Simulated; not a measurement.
Al$_{2}$In$_{3}$As$_{5}$

Input

```
crystal:
  lattice:
    - [-2.117898237, 2.117898237, 15.0358011772]
    - [2.117898237, -2.117898237, 15.0358011772]
    - [2.117898237, 2.117898237, -15.0358011772]
  atoms:
    - { symbol: Al, position: [0.704443861, 0.704443861, 0.0] }
    - { symbol: Al, position: [0.295556139, 0.295556139, 0.0] }
    - { symbol: In, position: [0.106073543, 0.106073543, 0.0] }
    - { symbol: In, position: [0.5, 0.5, 0.0] }
    - { symbol: In, position: [0.893926457, 0.893926457, 0.0] }
    - { symbol: As, position: [0.1596189923, 0.6596189923, 0.5] }
    - { symbol: As, position: [0.5530567344, 0.0530567344, 0.5] }
    - { symbol: As, position: [0.9469432656, 0.4469432656, 0.5] }
    - { symbol: As, position: [0.3403810077, 0.8403810077, 0.5] }
    - { symbol: As, position: [0.75, 0.25, 0.5] }
basis:
  ecutwfc: 420
kpoints:
  mp_grid: { grid: [12, 12, 12] }
  band_path:
    path:
      - [[0.0, 0.0, 0.0], [0.0, 0.0, 0.5], [0.25, 0.25, 0.25], [0.0, 0.5, 0.0], [0.0, 0.0, 0.0], [0.5, 0.5, -0.5], [0.25496018, 0.74503982, -0.25496018]]
      - [[-0.25496018, 0.25496018, 0.25496018], [0.0, 0.0, 0.0]]
      - [[0.0, 0.0, 0.5], [-0.00992035, 0.00992035, 0.5]]
      - [[0.5, 0.5, -0.00992035], [0.5, 0.5, -0.5]]
    npoints: 14
hamiltonian:
  xc: pbe
scf:
  occupations: { method: gaussian, width: 0.01 }
  n_extra_bands: 25
output:
  forces: true
  stress: true
  eigenvalues: true
  populations: true
  dos: { projected: true, de: 0.02, nscf_kmesh: { grid: [15, 15, 15] } }
  bader: true
  write_density: true
  write_potential: true
  elf: true
  volumetric_format: npy
```

Command:

```sh
dft run input.yaml --threads 4 --pin off --max-ram 8192MiB --backend cpu --events-out ev --progress --plain --runs-dir out
```

Below, planes, directions and counts refer to the conventional cell (a = 4.24 Å, b = 4.24 Å, c = 30.07 Å, α = 90.00°, β = 90.00°, γ = 90.00°).

Space group I-4m2; a structure generated by program, which may or may not match a known phase.

These are results of DFT PBE, scalar-relativistic, plane waves, PAW, not measurements.

The density is the valence pseudo-density of a PAW calculation; it isn't the true density close to the nuclei.

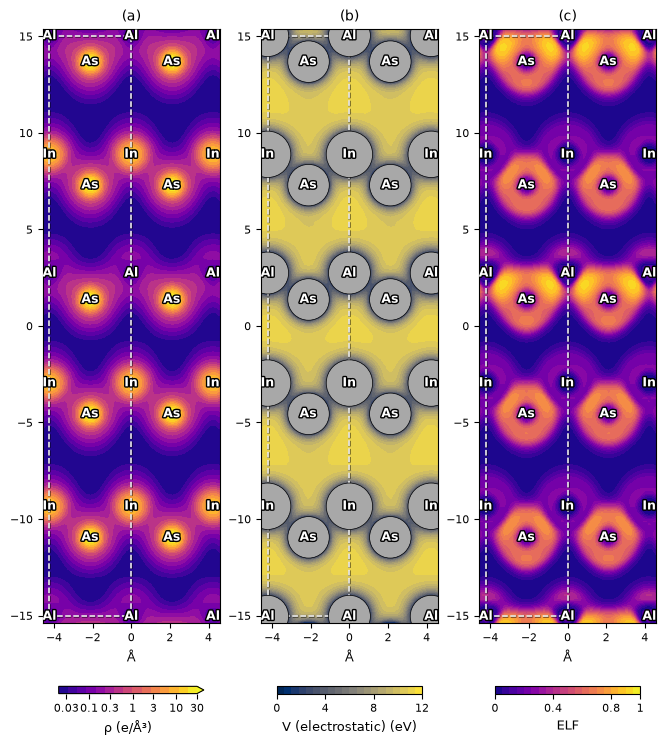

Figure 1. (a) valence charge density (pseudo); (b) electrostatic potential energy of an electron; (c) electron localisation function on the (100) plane of the conventional cell. Grey discs cover the atomic cores in the potential map.

Read the bonding off the picture.

Atoms in the plane: Al, In and As.
Al–As (2.51 Å): the density is about 0.44 e/Å³ at the midpoint; the ELF peaks at about 0.90 between the atoms; localised, covalent bonding.
In–As (2.65 Å): the density is about 0.4 e/Å³ at the midpoint; the ELF peaks at about 0.75 between the atoms.
Between the atoms the lowest density in this plane is 0.01 e/Å³.
Outside the cores the potential energy rises away from the atoms and is highest about 2.5 Å from the nearest atoms; its zero is arbitrary.

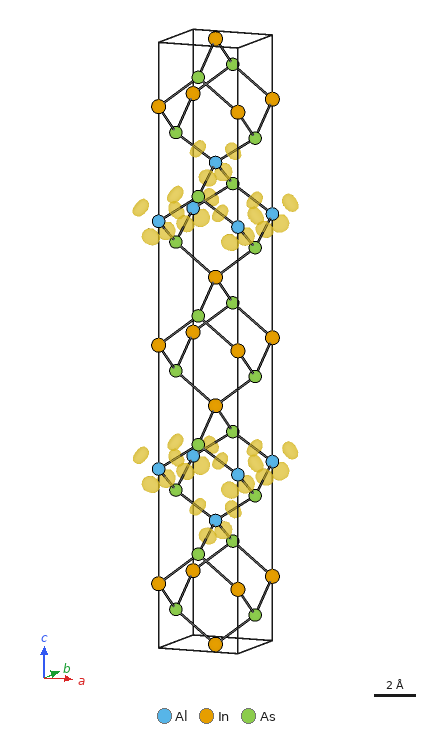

Figure 2. Isosurface of the ELF at 0.85 (yellow), seen slightly off an axis. Only the valence region is drawn (cores and ρ < 0.01 e/Å³ removed). Sticks mark near contacts.

Describe the localisation domains.

The ELF exceeds this value in 16 regions between bonded Al–As atoms (shared pairs), counted in one cell of 20 atoms. Any copies at cell faces, edges or corners count once.

How much charge does the calculation move between the atoms?

Electrons move from Al and In towards As. Bader charges: Al +1.90, In +0.74 and As −1.88 to −0.74 e.

Time and hardware: the PBE single point behind this (10 atoms in its input) took 10 min of wall time on 4 threads of Intel Xeon at 2.5 GHz (Skylake/Cascade Lake), with a peak memory of 4.3 GiB. The host was shared, so the time is rough. The program was a development build.
